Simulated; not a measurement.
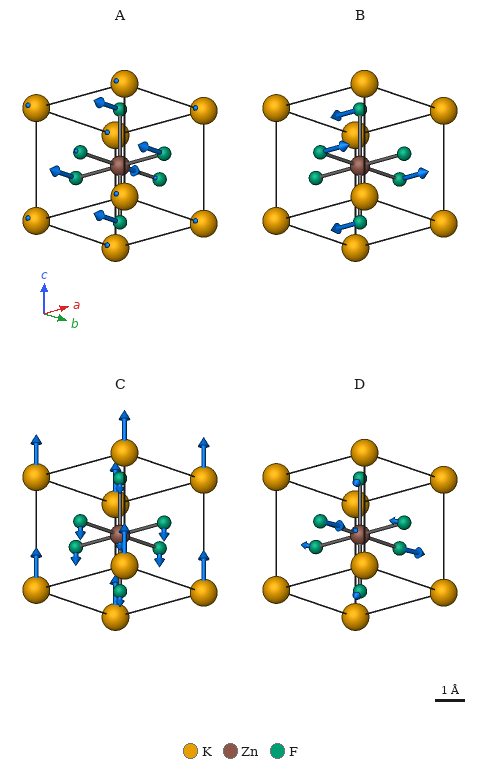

Four optical modes of solid KZnF3 (a generated structure) at the zone centre, in no order (one member of each degenerate set). The blue arrows are the displacements of the atoms (eigenvector over the root of the mass), of arbitrary overall length and sign. Style: ball-and-stick. Shown: the cell of the calculation, from a free direction. Only the shorter bonds are drawn.

Method: DFT PBE, scalar-relativistic, plane waves, PAW. Set-up: plane-wave cutoff 420 eV; k-point mesh 6 × 6 × 6; occupations fixed; no spin polarisation.

Frequencies are those without the non-analytic (LO–TO) term.

### Order them from the lowest to the highest frequency (imaginary ones first).

C (114 cm⁻¹), B (144 cm⁻¹), A (173 cm⁻¹), D (376 cm⁻¹). C, T₁u: All motion is along c; the kinetic energy is shared as K 75 %, F 17 %, Zn 8 %. B, T₂u: The K and Zn atoms stay at rest; all motion is along a; atoms of one kind move against one another, with no net shift of their sublattice. A, T₁u: All motion is along b; the kinetic energy is shared as F 55 %, Zn 44 %, K 1 %. D, T₁u: The K atoms stay at rest; it stretches the shortest F–Zn bonds (2.06 Å); the kinetic energy is shared as F 93 %, Zn 7 %.

Time and hardware: the PBE phonon run behind this took 10 min (wall time) on one thread of Intel Xeon at 2.5 GHz (Skylake/Cascade Lake), with a peak memory of 0.89 GiB. Launch command: `dft run input.yaml --threads 1 --pin off --max-ram 2560MiB --backend cpu --events-out ev --progress --plain --runs-dir out`. The host was shared with other jobs. The program was a development build.
